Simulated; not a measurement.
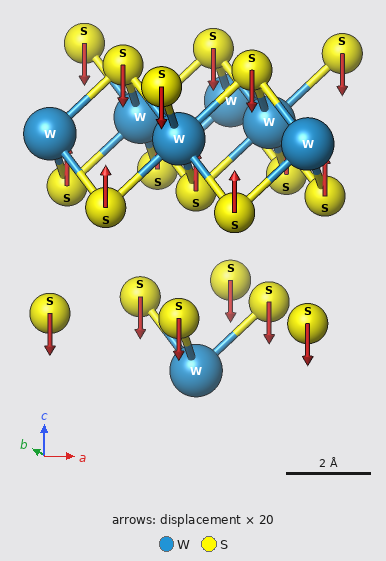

This is a relaxation of solid WS2 (built on the CdCl2 (3R octahedral) bulk type). The starting structure is drawn; red arrows show the displacements (the part carried along by the change of the cell is left out), 20 times their true length.

A ball-and-stick model of the atoms within 5.0 Å of the atom that moves most (axes of the conventional cell (3 times the calculation's cell)), seen slightly off an axis. Lengths and directions refer to the drawn axes.

All numbers below come from DFT, r2SCAN+rVV10, plane waves, PAW.

Input file:
```yaml
crystal:
  lattice:
    - [1.5866840192, 0.9160724456, 5.9506418628]
    - [-1.5866840192, 0.9160724456, 5.9506418628]
    - [0.0, -1.8321448912, 5.9506418628]
  atoms:
    - { symbol: W, position: [0.0, 0.0, 0.0] }
    - { symbol: S, position: [0.2448711161, 0.2448711161, 0.2448711161] }
    - { symbol: S, position: [0.7551288839, 0.7551288839, 0.7551288839] }
kpoints:
  mp_grid: { grid: [8, 8, 8] }
hamiltonian:
  xc: r2scan
  dispersion: rvv10
scf:
  occupations: { method: fermi_dirac, width: 0.02 }
relax:
  f_tol: 0.005
  cell: {}
```

Run as
```bash
dft run input.yaml --threads 2 --pin off --max-ram 2211MiB --backend cpu --events-out ev --progress --plain --runs-dir out
```

### Which element moves most?

Sulfur: up to 0.052 Å, against 0.000 Å for tungsten.

### Describe the change and its energy.

After 2 accepted moves (5 points after the start) the energy has fallen by 4.7 meV per atom. Largest force component: 0.17 eV/Å at the start, 0.0019 eV/Å at the end. Pressure: 1.17 GPa at the start and 0.03 GPa at the end. The line search rejected the trial steps at points 1, 3 of the run, counted from 0. At 1 point the geometry stayed and the basis and grid were re-selected for the new cell (energy shift of 0.2 meV per atom at most each time). The largest moves relative to the cell, 0.052 Å, are those of S2 and S3. S2 goes along +c. W stays in place. The volume changes by +3.8 %, with a = b 3.173 → 3.197 Å (+0.8 %), c 17.852 → 18.261 Å (+2.3 %). Near-neighbour distances that change, for instance: W1–W1 3.173 → 3.197 Å. The space group stays R-3m (No. 166).

Run time: the r2SCAN+rVV10 relaxation behind this (3 atoms in its input) took 41 s of wall time on 2 threads of Arm Neoverse V1, with a peak memory of 0.53 GiB. The host was shared with other jobs. The program was a development build.
